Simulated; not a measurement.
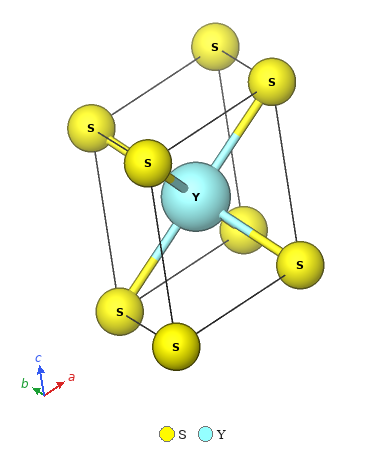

This ball-and-stick model is shown slightly off an axis. The wireframe shows the simulation cell.

```yaml
crystal:
  lattice:
    - [0.00000, 2.80125, 2.80125]
    - [2.80125, 0.00000, 2.80125]
    - [2.80125, 2.80125, 0.00000]
  atoms:
    - { symbol: S, position: [0.00000, 0.00000, 0.00000] }
    - { symbol: Y, position: [0.50000, 0.50000, 0.50000] }
```

Computational set-up: unnamed code, DFT, PAW plane waves, PBEsol, E_cut = 420 eV, k-point mesh 10×10×10, Fermi-Dirac smearing of 0.1 eV, no spin polarisation.

Q: What does a Bader analysis give?

A: Y +1.64 e; S -1.64 e.

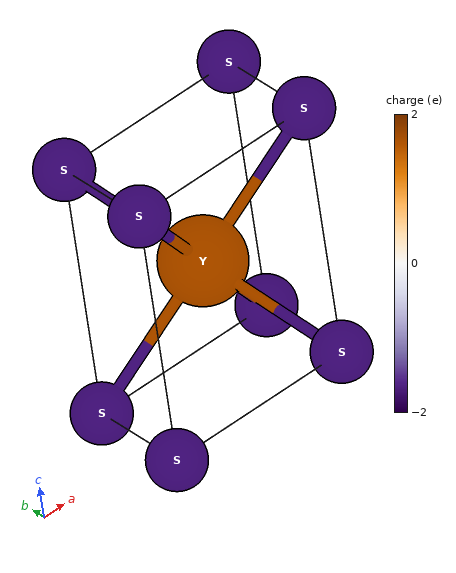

The atoms coloured by those charges.

Origin: a generated cell, made by putting these elements into a known structure type (the compound may or may not exist in this form); unrelaxed. It went into a calculation with the program.

At this level of theory the cell isn't at rest (stretched, at -7 GPa), so its distances can differ from those at equilibrium, the more so the softer the solid.

Cost: the run behind this (2 atoms in its input) needed 9.7 s (wall time) on one thread (processor not recorded). The program was a development build.
